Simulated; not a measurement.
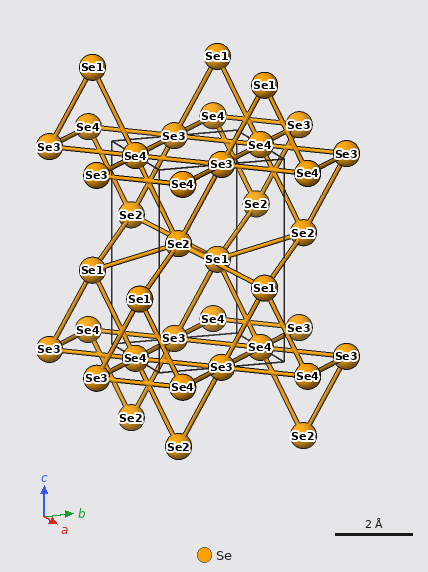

This is the input geometry for a relaxation of a crystal of Se (a generated structure, set up in Cmme) (coarse preliminary run). The picture is a ball-and-stick view of the cell of the calculation, seen slightly off an axis.

These are results of DFT PBE, scalar-relativistic, plane waves, PAW, not measurements.

The input:
```yaml
crystal:
  lattice:
    - [2.45255028, -2.454121, 0.0]
    - [2.45255028, 2.454121, 0.0]
    - [0.0, 0.0, 5.4164188]
  atoms:
    - { symbol: Se, position: [0.25, 0.75, 0.412397] }
    - { symbol: Se, position: [0.75, 0.25, 0.587603] }
    - { symbol: Se, position: [0.0, 0.5, 0.0] }
    - { symbol: Se, position: [0.5, 0.0, 0.0] }
basis:
  ecutwfc: 420
kpoints:
  mp_grid: { grid: [6, 6, 4] }
hamiltonian:
  xc: pbe
scf:
  occupations: { method: gaussian, width: 0.1 }
  lower_state_search: "off"
output:
  forces: true
  stress: true
  eigenvalues: true
relax:
  adjacent_minimum: "off"
  f_tol: 0.04
  max_steps: 70
  cell: { stress_tol: 0.4 }
```

Command:
```bash
dft run input.yaml --threads 1 --pin off --max-ram 2560MiB --backend cpu --events-out ev --progress --plain --runs-dir out
```

> Where does the relaxation end?

The largest moves relative to the cell, 0.084 Å, are those of Se1 and Se2. Se2 goes along −c. The drawn cell changes as follows: a = b 3.470 → 3.994 Å (+15.1 %), c 5.416 → 5.646 Å (+4.2 %), γ 90.0° → 86.5°; the volume changes by +37.9 %. Near-neighbour distances that change, for instance: Se3–Se4 2.453 → 2.909 Å, Se1–Se2 2.630 → 3.023 Å, Se3–Se4 (another image) 2.454 → 2.737 Å, Se1–Se3 2.548 → 2.817 Å. Among the angles between lasting bonds that change: Se2–Se1–Se2 137.7° → 146.6°, Se3–Se1–Se4 57.5° → 62.2°, Se2–Se1–Se3 108.4° → 104.3°. The space group stays Cmme (No. 67). The energy falls by 763 meV per atom in 7 accepted moves (9 points after the start). Largest force component: 0.99 eV/Å at the start, 0.034 eV/Å at the end. The pressure goes from 46.99 to 0.26 GPa. At 2 points the geometry stayed and the basis and grid were re-selected for the new cell (energy shift of 3.5 meV per atom at most each time).

The structure at the end:

```
CELL_PARAMETERS angstrom
2.90880 -2.73699 0.00000
2.90880 2.73699 0.00000
0.00000 0.00000 5.64550
ATOMIC_POSITIONS crystal
Se 0.25000 0.75000 0.42724
Se 0.75000 0.25000 0.57276
Se 0.00000 0.50000 0.00000
Se 0.50000 0.00000 0.00000
```

After the run, drawn alike:

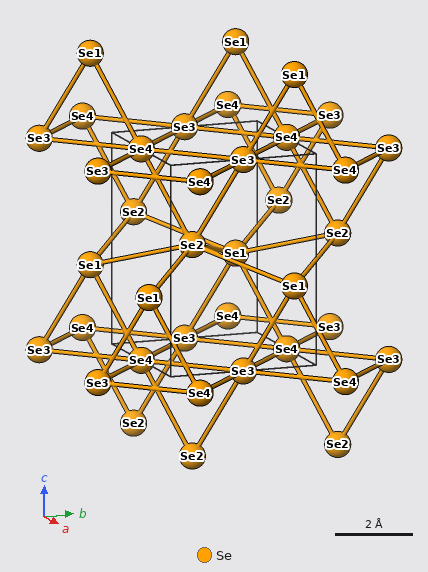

The PBE cell relaxation behind this (4 atoms in its input) needed 69 s of wall time on one thread of Arm Neoverse V1, with a peak memory of 0.39 GiB. The host was shared with other jobs. The program was a development build.
